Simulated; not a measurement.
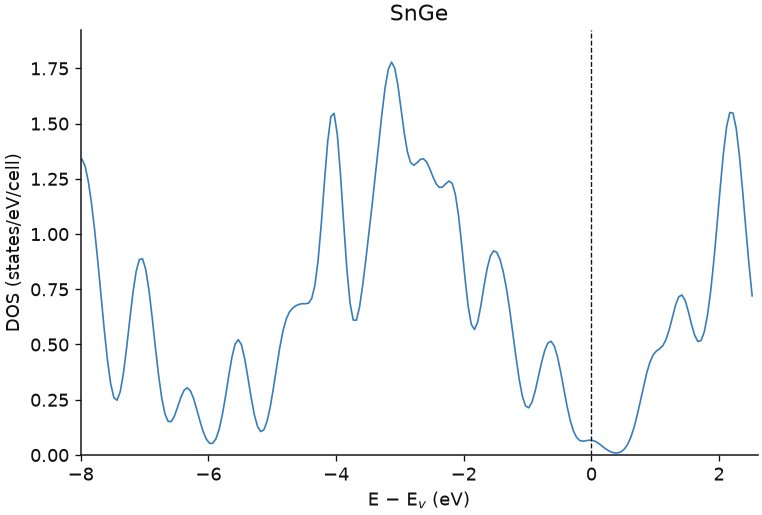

Density of states. Energies are counted from the top of the valence band. The curve is built from the levels of the k mesh with Gaussians 0.4 eV wide, which also blur the band edges.

Calculation on SnGe, space group F-43m (No. 216), 2 atoms in the cell, zincblende type, hydrostatic strain −4.0%.

Method: DFT, HSE06, plane waves, PAW, no spin polarisation, 6×6×6 k mesh, 420 eV cutoff, Fermi-Dirac smearing of 0.02 eV.

Is there a gap at the Fermi level, and how wide?

There is a gap; over the k points computed it is 0.85 eV (indirect; the smallest direct gap is 0.92 eV).

The cell is at 9 GPa in this functional.

Time and hardware: the HSE06 single point behind this (2 atoms in its input) took 79 s of wall time on 2 threads (processor not recorded). The program was a development build.
